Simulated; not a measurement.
Si3N4: geometry relaxation (part 1 of 2)

Si3N4 (14 atoms in the cell), computed with DFT, PBE, plane-wave PAW, default files, scalar-relativistic, frozen cores, no spin polarisation.

Its volume is 1.04 times that of the source entry. It belongs to a series of runs on one base structure; here: volume scaled by 1.04, ions relaxed. Figures and captions count atoms from 1; the log counts them from 0 in places.

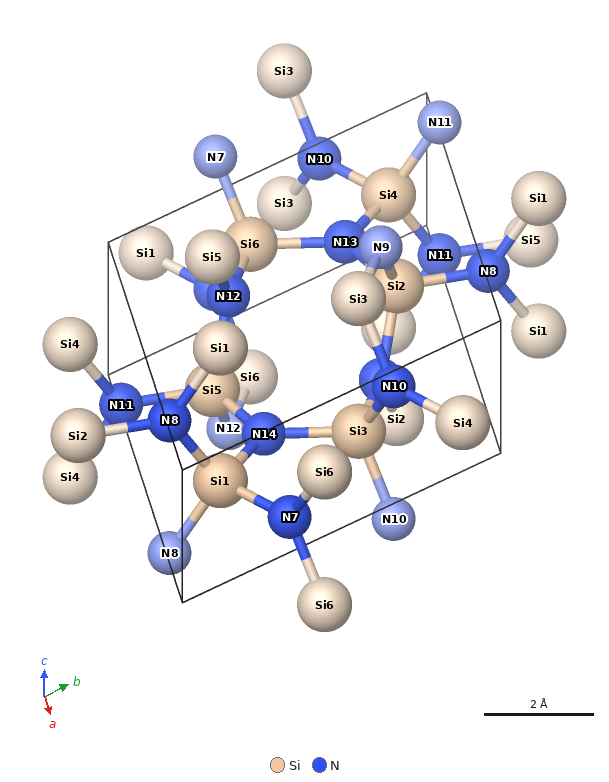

Figure 1. The structure as given in the input (ball-and-stick view of the cell of the calculation, seen at an oblique angle; neighbours outside the cell are drawn fainter; atoms are numbered from 1 in the order of the input). Near neighbours in the crystal (not all of them lie inside the picture): Si has 4 N at 1.75 to 1.76 Å; N has 3 Si at 1.75 to 1.76 Å.

Results in brief:

```json
{"quantity": "outcome", "value": "converged"}
{"quantity": "space group (tolerance 0.01 Å)", "value": "P6₃/m (176)"}
{"quantity": "electrons treated", "value": "64"}
{"quantity": "free energy", "value": "−6901.7915 eV"}
{"quantity": "Fermi energy", "value": "9.978 eV"}
{"quantity": "gap on the k-point mesh", "value": "4.20 eV"}
{"quantity": "pressure", "value": "−2.96 GPa"}
{"quantity": "final volume", "value": "150.79 Å³"}
{"quantity": "field gradient V_zz (10²¹ V/m²)", "value": "Si 0.87, Si 0.87, Si 0.87, Si 0.87, Si 0.87, Si 0.87, N −5.50, N −5.50 (the first 8 of 14 sites)"}
{"quantity": "largest force (length of the vector) at the end, held atoms and coordinates included", "value": "0.006 eV/Å"}
{"quantity": "final cell", "value": "a = 7.695 Å, b = 7.695 Å, c = 2.940 Å, α = 90.00°, β = 90.00°, γ = 120.00°"}
{"quantity": "hardware", "value": "1 thread of AMD EPYC (Zen 4), 64 GiB of memory available, shared host"}
{"quantity": "wall time", "value": "25 s"}
{"quantity": "peak memory", "value": "0.5 GiB"}
```

Remarks:

Warnings of the run: the SCF threshold is looser than advised for the printed stress.

Input:
```yaml
crystal:
  lattice:
    - [7.694945672, 0.0, 0.0]
    - [-3.847472836, 6.6640184327, 0.0]
    - [0.0, 0.0, 2.9404925377]
  atoms:
    - { symbol: Si, position: [0.7673199105, 0.1735618873, 0.3256358181] }
    - { symbol: Si, position: [0.5937580233, 0.7673199105, 0.8256358181] }
    - { symbol: Si, position: [0.8264381127, 0.5937580233, 0.3256358181] }
    - { symbol: Si, position: [0.2326800895, 0.8264381127, 0.8256358181] }
    - { symbol: Si, position: [0.4062419767, 0.2326800895, 0.3256358181] }
    - { symbol: Si, position: [0.1735618873, 0.4062419767, 0.8256358181] }
    - { symbol: "N", position: [0.0293608823, 0.3297475823, 0.3256531517] }
    - { symbol: "N", position: [0.6996133, 0.0293608823, 0.8256531517] }
    - { symbol: "N", position: [0.6702524177, 0.6996133, 0.3256531517] }
    - { symbol: "N", position: [0.9706391177, 0.6702524177, 0.8256531517] }
    - { symbol: "N", position: [0.3003867, 0.9706391177, 0.3256531517] }
    - { symbol: "N", position: [0.3297475823, 0.3003867, 0.8256531517] }
    - { symbol: "N", position: [0.3333333333, 0.6666666667, -0.1744669093] }
    - { symbol: "N", position: [0.6666666667, 0.3333333333, 0.3255330907] }
kpoints:
  mp_grid: { grid: [4, 4, 10] }
scf:
  occupations: { method: fermi_dirac, width: 0.02 }
hamiltonian:
  xc: pbe
  pseudopotentials: { kind: paw, frozen_core: stored }
output:
  forces: true
  stress: true
  populations: true
  efg: { quadrupole_moments_barn: { "N": 0.02044 } }
  write_density: true
  write_potential: true
  elf: true
  volumetric_format: npy
relax:
  f_tol: 0.02
  max_steps: 60
```

Command:
```bash
dft run input.yaml --threads 1 --pin off --max-ram 3072MiB --backend cpu --events-out ev --progress --plain --runs-dir out
```

Log:
```
Warning: output.stress: scf.convergence.dr2_threshold = 1e-7 eV (the SCF's general default) is looser than the 1.4e-9 eV advised for a printed stress (1e-10 eV for each atom of the cell: 14). What an SCF threshold leaves in a stress goes as its square root, and in the free energy as the threshold itself, and one threshold admits the most on a small cell: of the crystals measured, under no hybrid functional and no lock of the moments, on runs that ended without the residual-converged pass, on stresses that held no estimate of that error, the worst erred by over 100 MPa in a component at 1e-7 eV an atom and by under 5 at 1e-10. Every solve of this run answers to scf.convergence.dr2_threshold, and the tensor of one is reported: a single SCF on the reported geometry and on this run's grids (its basis.xc_grid and basis.ecutrho_ratio typed), with scf.convergence.dr2_threshold at 1.4e-9 eV or tighter, prints it and tightens no other solve. Else set scf.convergence.dr2_threshold to 1.4e-9 eV or tighter. The threshold is an SCF's pass mark: one that does not reach it within its budget of iterations ends unconverged, or closes short of it on a stop that the run arms, and scf.convergence.dr2_threshold's page says what that costs each kind of run
Engine: dft, x86_64-unknown-linux-gnu
Pseudopotentials: kind: paw
Pseudopotential: Si, paw, valence charge 4, recommended cutoff 420 eV (normal), Si.paw
Pseudopotential: N, paw, valence charge 5, recommended cutoff 420 eV (normal), N.paw
Functional definition: PBE
  parameter kappa = 0.804
  parameter beta = 0.06672455060314922
  exchange = pbe_x(kappa = kappa, mu = beta*pi^2/3)
  correlation = pbe_c(beta = beta)
Crystal: 14 atoms, lattice volume = 150.786 Å³
Basis set: ecut = 420 eV, 2943 PW (Γ), exchange–correlation on 108×108×40 points (8 copies of the dense FFT grid, shifted against one another)
Bands: 46, of which v1, the nominal top of the filled ones, is band 32 counted from 1 (31 counted from 0)
Symmetry: 6 space group operations
Space group: P63 (ITA 173), of the structure as read, at distance tolerance 5.3e-5 Å
k-points: 24 of 160 (time reversal used)
Non-local potential: Si, projectors of the file, l = 0: 2, l = 1: 2, l = 2: 2
Non-local potential: N, projectors of the file, l = 0: 2, l = 1: 2, l = 2: 1
PAW form: soft (Blöchl's): semilocal exchange-correlation on the pseudo side does not see the compensation charge
PAW one-centre angular grid: Si, 110 points (default); XC on 64 Gauss nodes
PAW one-centre angular grid: N, 110 points (default); XC on 64 Gauss nodes
Initial density: superposition of atomic densities (neutral atoms: chi_scale 0, normalization atom), corrected by the library's trained network
Initial wavefunctions: pseudopotential atomic-orbital guess
Functional: x = pbe(κ = 0.804, μ = 0.2195149727645171), c = pbe(β = 0.06672455060314922)
SCF iter   1: F=—  HF=-6901.783177 eV  |F-HF|=—  |Δ(HF+E_count)|=         —  Δρ=1.55e-3  dr2=1.35e-3  ethr=1.77e-3  ⟨swp⟩=7.1  Hψ=5692  notcnv=0  defer=14
preconditioner: auto → Resta (q_TF=auto, 2.365 Å⁻¹)  ε∞=4.0  [insulator: Δε(μ)=4.197 eV  Ē_g=14.030 eV  σ=0.020 eV  W_gap=1.00  n_scr=32 (ndim 8)  ℏωp=24.2 eV  f_vac=0.037  D(μ)=0.00/eV (n_scr^D=0)  ε∞_Penn≈4.0]
SCF iter   2: F=—  HF=-6901.785489 eV  |F-HF|=—  |Δ(HF+E_count)|=   2.31e-3  Δρ=8.36e-4  dr2=3.66e-4  ethr=2.11e-6  ⟨swp⟩=2.7  Hψ=2359  notcnv=0  defer=183
SCF iter   3: F=—  HF=-6901.786318 eV  |F-HF|=—  |Δ(HF+E_count)|=   8.29e-4  Δρ=2.21e-4  dr2=5.19e-5  ethr=5.73e-7  ⟨swp⟩=2.0  Hψ=1700  notcnv=0  defer=183
iter 4 did not close the SCF: its close was put off for the readings that it lacked (scf_convergence_deferred on its scf_iter line)
SCF iter   4: F=-6901.786352 eV  HF=-6901.786350 eV  |F-HF|=1.81e-6  |Δ(HF+E_count)|=   3.18e-5  Δρ=5.73e-5  dr2=4.33e-6  ethr=8.11e-8  ⟨swp⟩=2.0  Hψ=1623  notcnv=0  defer=183
iter 5 did not close the SCF: its close was put off for the readings that it lacked (scf_convergence_deferred on its scf_iter line)
SCF iter   5: F=-6901.786353 eV  HF=-6901.786352 eV  |F-HF|=8.54e-7  |Δ(HF+E_count)|=   1.83e-6  Δρ=2.09e-5  dr2=9.33e-7  ethr=6.76e-9  ⟨swp⟩=2.5  Hψ=1540  notcnv=0  defer=183
SCF iter   6: F=-6901.786353 eV  HF=-6901.786353 eV  |F-HF|=1.57e-7  |Δ(HF+E_count)|=   8.81e-7  Δρ=9.05e-6  dr2=1.92e-7  ethr=1.46e-9  ⟨swp⟩=7.6  Hψ=7191  notcnv=0
SCF 1 converged in 6 iterations: F = -6901.786353 eV  dr2 = 1.92e-7
  greatest PAW one-centre occupation: 0.788 electrons in one spin orbital (limit 2), on the N atom at site 13 (counted from 0), in its partial waves of l = 0
relax step   1: F+E_penalty+E_count = -6901.78635314 eV  Δ(F+E_penalty+E_count) = +0.000e0 eV  max|allowed force component| = 5.974e-2 eV/Å  Δτ_max = 0.0000 Å  (6 SCF iters, dr2 threshold 1.00e-5 eV, accepted)
Initial density: handed on by an earlier stage of this run
Initial wavefunctions: those handed on with the density
iter 1 solved again at ethr=6.12e-6 eV; its pass at ethr=3.10e-3 eV (dr2=3.92e-3 eV) is discarded
SCF iter   1: F=—  HF=-6901.791851 eV  |F-HF|=—  |Δ(HF+E_count)|=         —  Δρ=1.88e-3  dr2=3.89e-3  ethr=6.12e-6  ⟨swp⟩=2.8  Hψ=3627  notcnv=0  defer=187
preconditioner: auto → Resta (q_TF=auto, 2.365 Å⁻¹)  ε∞=4.0  [insulator: Δε(μ)=4.201 eV  Ē_g=14.041 eV  σ=0.020 eV  W_gap=1.00  n_scr=32 (ndim 8)  ℏωp=24.2 eV  f_vac=0.037  D(μ)=0.00/eV (n_scr^D=0)  ε∞_Penn≈4.0]
SCF iter   2: F=—  HF=-6901.791071 eV  |F-HF|=—  |Δ(HF+E_count)|=   7.80e-4  Δρ=1.02e-3  dr2=1.08e-3  ethr=6.07e-6  ⟨swp⟩=2.0  Hψ=1520  notcnv=0  defer=187
SCF iter   3: F=—  HF=-6901.790856 eV  |F-HF|=—  |Δ(HF+E_count)|=   2.15e-4  Δρ=1.21e-4  dr2=1.43e-5  ethr=1.69e-6  ⟨swp⟩=2.8  Hψ=1607  notcnv=0  defer=187
SCF iter   4: F=—  HF=-6901.790800 eV  |F-HF|=—  |Δ(HF+E_count)|=   5.57e-5  Δρ=3.78e-5  dr2=1.36e-6  ethr=2.24e-8  ⟨swp⟩=2.0  Hψ=1672  notcnv=0  defer=187
SCF iter   5: F=-6901.790800 eV  HF=-6901.790800 eV  |F-HF|=8.96e-8  |Δ(HF+E_count)|=   4.27e-7  Δρ=9.44e-6  dr2=8.32e-8  ethr=1.56e-10  ⟨swp⟩=7.5  Hψ=7272  notcnv=0
SCF 2 converged in 5 iterations: F = -6901.790800 eV  dr2 = 8.32e-8
  greatest PAW one-centre occupation: 0.788 electrons in one spin orbital (limit 2), on the N atom at site 12 (counted from 0), in its partial waves of l = 0
relax step   2: F+E_penalty+E_count = -6901.79080041 eV  Δ(F+E_penalty+E_count) = -4.447e-3 eV  max|allowed force component| = 3.547e-2 eV/Å  Δτ_max = 0.0105 Å  (5 SCF iters, accepted)
SCF iter   1: F=—  HF=-6901.791823 eV  |F-HF|=—  |Δ(HF+E_count)|=         —  Δρ=9.95e-4  dr2=1.03e-3  ethr=1.97e-5  ⟨swp⟩=3.1  Hψ=2559  notcnv=0  defer=187
preconditioner: auto → Resta (q_TF=auto, 2.365 Å⁻¹)  ε∞=4.0  [insulator: Δε(μ)=4.200 eV  Ē_g=14.045 eV  σ=0.020 eV  W_gap=1.00  n_scr=32 (ndim 8)  ℏωp=24.2 eV  f_vac=0.037  D(μ)=0.00/eV (n_scr^D=0)  ε∞_Penn≈4.0]
SCF iter   2: F=—  HF=-6901.791670 eV  |F-HF|=—  |Δ(HF+E_count)|=   1.53e-4  Δρ=5.45e-4  dr2=2.81e-4  ethr=1.60e-6  ⟨swp⟩=1.0  Hψ=1296  notcnv=0  defer=187
SCF iter   3: F=—  HF=-6901.791634 eV  |F-HF|=—  |Δ(HF+E_count)|=   3.59e-5  Δρ=1.05e-4  dr2=1.23e-5  ethr=4.40e-7  ⟨swp⟩=2.0  Hψ=1479  notcnv=0  defer=187
SCF iter   4: F=—  HF=-6901.791518 eV  |F-HF|=—  |Δ(HF+E_count)|=   1.15e-4  Δρ=2.83e-5  dr2=7.55e-7  ethr=1.93e-8  ⟨swp⟩=2.0  Hψ=1660  notcnv=0  defer=187
SCF iter   5: F=-6901.791519 eV  HF=-6901.791519 eV  |F-HF|=5.35e-9  |Δ(HF+E_count)|=   3.20e-7  Δρ=8.61e-6  dr2=8.31e-8  ethr=1.56e-10  ⟨swp⟩=9.5  Hψ=7014  notcnv=0
SCF 3 converged in 5 iterations: F = -6901.791519 eV  dr2 = 8.31e-8
relax step   3: F+E_penalty+E_count = -6901.79151882 eV  Δ(F+E_penalty+E_count) = -7.184e-4 eV  max|allowed force component| = 5.511e-3 eV/Å  Δτ_max = 0.0064 Å  (5 SCF iters, accepted)
```

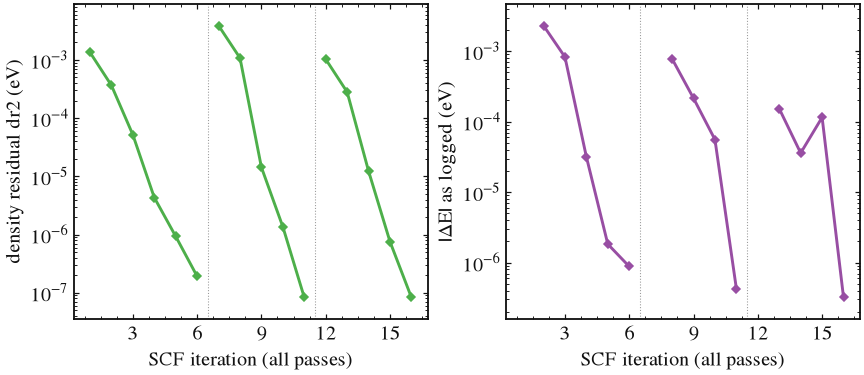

Figure 2. Convergence of the self-consistent field: density residual dr2 and size of the energy change against the SCF iteration. The dotted lines part the SCF passes of the relaxation: geometry steps, rejected trials and re-solves on a re-selected basis. The passes take 6, 5 and 5 iterations.

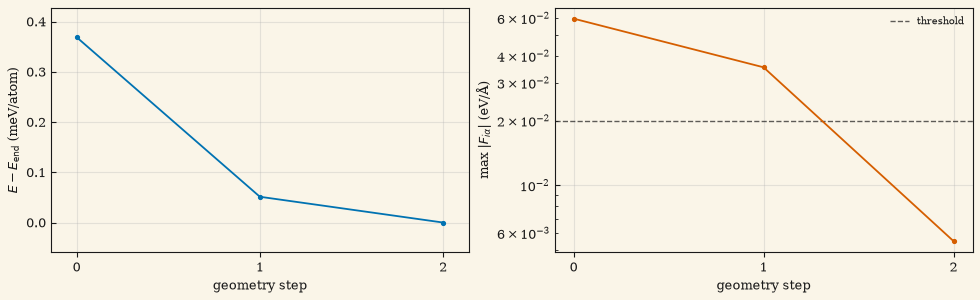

Figure 3. Progress of the relaxation, step by step (the first geometry is step 0 here and step 1 in the log).

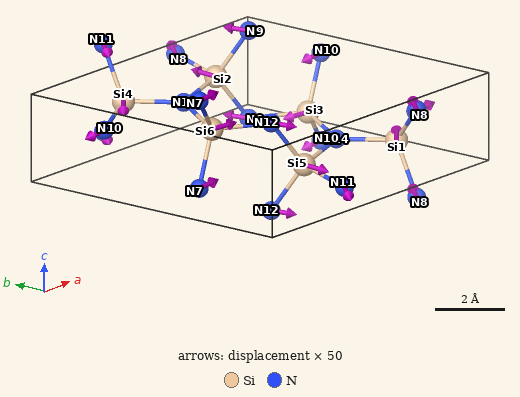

Figure 4. The starting structure with the displacements as pink arrows, magnified 50 times (ball-and-stick view of the cell of the calculation, with bonded neighbours outside it, seen at an oblique angle). The energy falls by 0.4 meV per atom in 2 geometry steps. The largest force component goes from 0.06 to 0.0055 eV/Å. The largest moves, 0.017 Å, are those of Si1, Si2, Si3, Si4, Si5 and Si6. By element the largest moves are Si 0.017 Å, N 0.016 Å. The cell doesn't change. The space group stays P6_3/m (No. 176). (Atoms are counted from 1 in the order of the input.)

```
NSCF: frozen V_eff on 24 k-points
the band table was solved once a step of the walk had ended and its energy, with any forces and stress, was formed, with the checks that follow a solve (6555 applications of the Hamiltonian). They found nothing against the state; the energy, forces and stress were not computed again (output.eigenvalues in the input reference)
SCF converged after 5 iterations
Free energy (F): -6901.791519 eV
Harris-Foulkes:  -6901.791519 eV  (|F-HF|=5.35e-9)
Internal energy: -6901.791519 eV  (E = F + TS)
E sigma→0 (E₀):  -6901.791519 eV
Fermi energy:    9.978131 eV
--- Per-component energies (eV) ---
  E_band       = 43.154055
  E_kinetic    = 1341.643213
  E_local      = -2174.386685  (includes V_loc(G=0)·N_el)
  E_nonlocal   = 506.849116
  E_hartree    = 725.023784
  E_xc         = -823.994148
  E_vxc        = -908.208936  (∫ρ·V_xc dr)
  E_paw        = -4099.236262  (= ΣΔE_a)
  E_vpaw       = -172.795969  (= ΣTr[D̂ρ^β])
  E_aug_tail   = 0.000836  (compensation charges beyond the density's cutoff)
  E_ewald      = -2377.691371
  E_smearing   = -0.000000  (= −TS)
  E_closure    = -0.000000  (closes the sum)
  Σ components = -6901.791519   (vs F -6901.791519, Δ=0.00e0)
--- Forces (eV/Å), atoms counted from 1 ---
  atom   1  Si    -0.00243767     0.00254432     0.00001382
  atom   2  Si    -0.00342228    -0.00083892     0.00001382
  atom   3  Si    -0.00098461    -0.00338325     0.00001382
  atom   4  Si     0.00243767    -0.00254432     0.00001382
  atom   5  Si     0.00342228     0.00083892     0.00001382
  atom   6  Si     0.00098461     0.00338325     0.00001382
  atom   7  N     -0.00152703     0.00548241    -0.00000081
  atom   8  N     -0.00551142     0.00141875    -0.00000081
  atom   9  N     -0.00398439    -0.00406366    -0.00000081
  atom  10  N      0.00152703    -0.00548241    -0.00000081
  atom  11  N      0.00551142    -0.00141875    -0.00000081
  atom  12  N      0.00398439     0.00406366    -0.00000081
  atom  13  N      0.00000000    -0.00000000    -0.00003582
  atom  14  N     -0.00000000     0.00000000    -0.00003582
  max |Σ_I F_I| component: 6.39e-6 eV/Å
--- Stress (GPa, compression-positive) ---
       -2.809671       0.000000      -0.000000
       -0.000000      -2.809671      -0.000000
        0.000000       0.000000      -3.253678
  P = ⅓ Tr σ = -2.9577 GPa (-29.577 kbar)
```
